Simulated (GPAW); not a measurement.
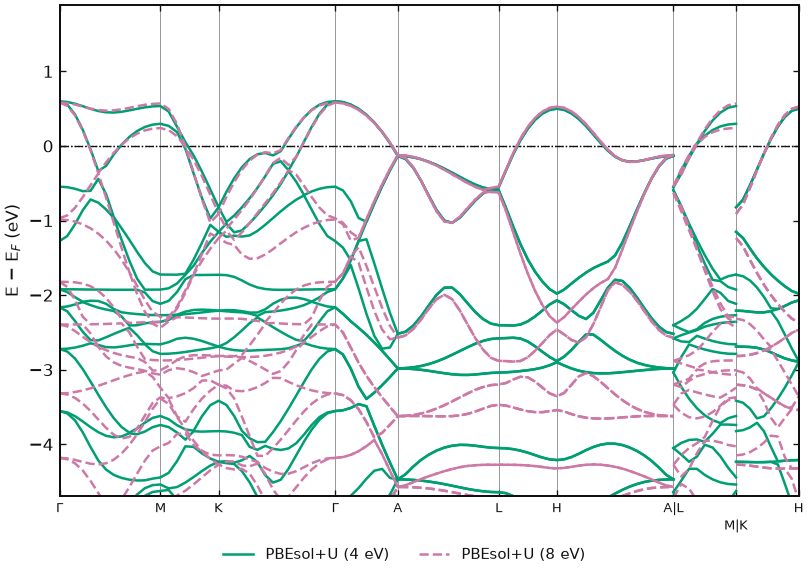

Band structures of NiAs-type CuO, space group P6_3/mmc (No. 194), 4 atoms in the cell (a = 3.180 Å, c = 4.431 Å (hexagonal axes)), by two methods on the same cell. Each is counted from its own Fermi level.

What changes from one method to the other?

Answer. Both give a metal. Levels within 1 eV of the Fermi level differ by 0.05 eV on average and by 0.44 eV at most (between K and Γ). Filled levels 1 to 5 eV under it lie 0.31 eV deeper on average in PBEsol+U (8 eV) than in PBEsol+U (4 eV).

Settings. PBEsol+U (4 eV): Cu d U = 4 eV, PAW data sets generated in the run's folder for this functional, no spin polarisation, no spin-orbit coupling, 7×7×5 k mesh, 800 eV cutoff, Fermi-Dirac smearing of 0.05 eV (GPAW 26.7.0). PBEsol+U (8 eV): Cu d U = 8 eV, PAW data sets generated in the run's folder for this functional, no spin polarisation, no spin-orbit coupling, 7×7×5 k mesh, 800 eV cutoff, Fermi-Dirac smearing of 0.05 eV (GPAW).

The cell is at −3 GPa in PBEsol+U (4 eV) and −4 GPa in PBEsol+U (8 eV). The run has no spin polarisation, though such a crystal can be magnetic. The k mesh is thin for a metal, so its Fermi level is uncertain by some hundredths of an eV. The usual form of CuO is monoclinic. The cell was built from a pattern and not relaxed, so its bond lengths can be off.

Time and hardware: of two timed runs behind this (PBEsol+U band structure; inputs of 4 atoms), the shorter needed 2.3 min of wall time and the longer 2.4 min, on one thread of Arm Neoverse V1. The hosts were shared, so the times are rough.
